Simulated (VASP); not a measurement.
**RbBr: density, localisation and related maps**

```
Rb Br
1.0
     3.86950    3.86950    0.00000
    -3.86950    3.86950    0.00000
     0.00000    0.00000    8.18553
Rb Br
2 2
Direct
  0.00000 0.00000 0.00000
  0.50000 0.50000 0.50000
  0.50000 0.00000 0.25000
  0.00000 0.50000 0.75000
```

Space group I-4m2; started from the zincblende prototype, which need not be the ambient phase; changed on purpose from its base cell (uniaxial z strain +5.8%).

Computed with VASP 6.6.1, DFT, PBE, plane waves, PAW.

The density is the valence pseudo-density of a PAW calculation; it isn't the true density close to the nuclei.

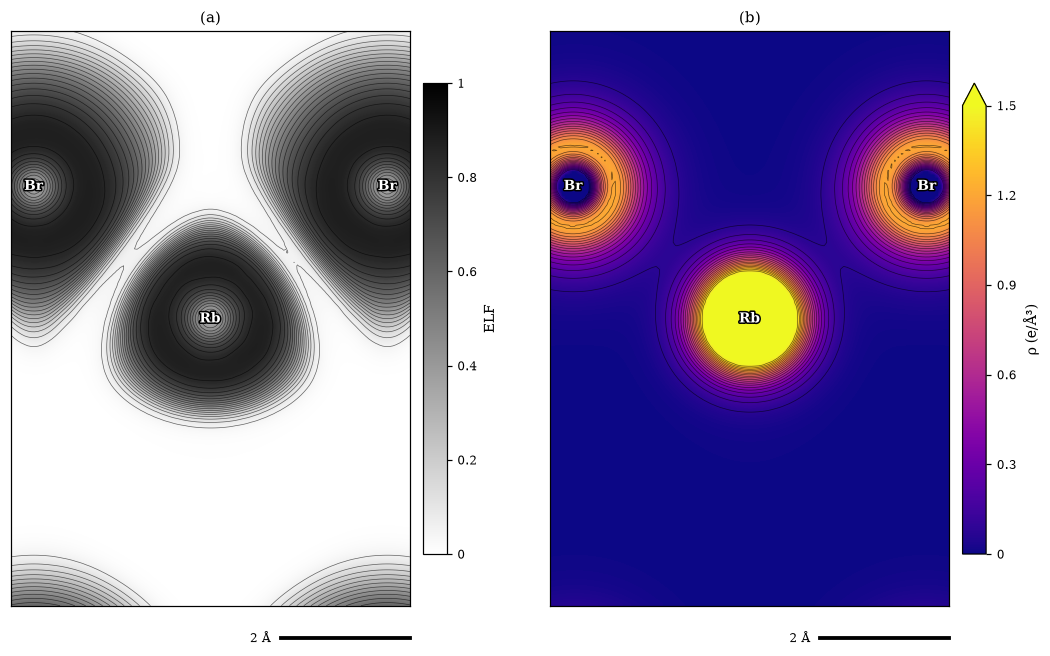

Figure 1. (a) electron localisation function; (b) valence charge density (pseudo) on the (010) plane of the conventional cell.

Question: What does the map show?

Answer:
- The section cuts through Rb and Br sites.
- Rb–Br (3.42 Å): ρ at the midpoint is about 0.08 e/Å³; the ELF is about 0.10 at the midpoint: a largely ionic contact.
- The density dies away to nearly zero in the voids.
- The features right at Rb lie inside the PAW spheres, where the map follows smoothed inner orbitals and isn't to be read closely.

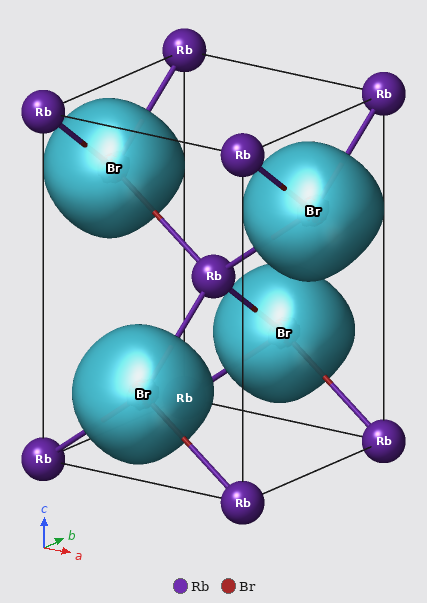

Figure 2. Isosurface of the electron localisation function at 0.65 (cyan), seen at an oblique angle. Only the valence region is drawn (cores and ρ < 0.01 e/Å³ removed). Sticks mark near contacts.

Question: Describe the localisation domains.

Answer: The ELF exceeds this value in two regions wrapped around Br (the valence shell of each), counted in one cell of 4 atoms. Regions shared between cells count once.

Question: Does the calculation make it a metal, or give it a gap?

Answer: It is gapped, with a Kohn–Sham gap of 4.0 eV on the k-point mesh (the band edges may lie off the mesh, which would make the gap smaller).

The PBE single point behind this (2 atoms in its input) took 28 s of wall time on one MPI rank of Intel Xeon 6975P-C. Launch command: `mpirun -np 1 vasp_std`. The host was shared with other jobs.
